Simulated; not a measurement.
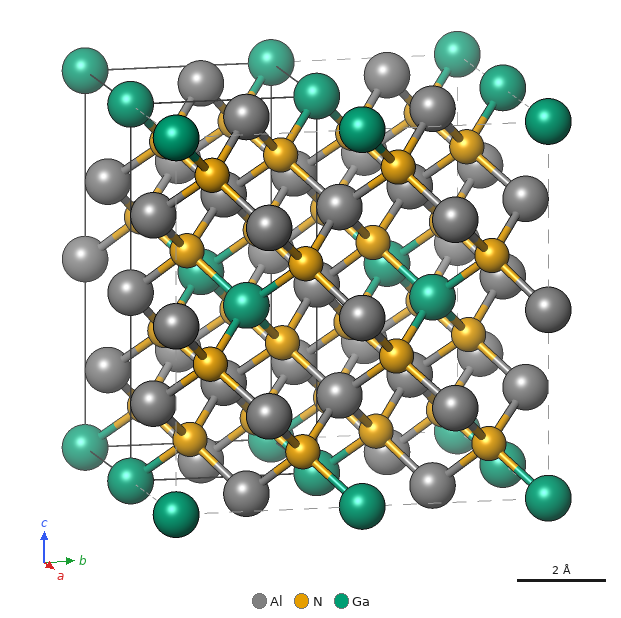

This ball-and-stick model is shown slightly off an axis. Shown are 2×2×1 repeats of the conventional unit cell, one of them outlined in solid lines.

Al3GaN4, space group I-42m (No. 121), a = 4.40 Å, b = 4.40 Å, c = 8.80 Å, α = 90.00°, β = 90.00°, γ = 90.00°.

Method used: difference of finished runs, DFT, HSE06, plane waves, PAW. It ran with plane-wave cutoff 420 eV.

**Metal or not?**

An insulator at this level, with a gap of 4.61 eV.

It derives from a structure type filled with these elements by a generator (whether the compound takes this form wasn't checked). Earlier steps of the study, as a rule a relaxation of our own, may have changed the cell and positions, so they can lie some per cent off the listed ones. A calculation with the program used it as input.
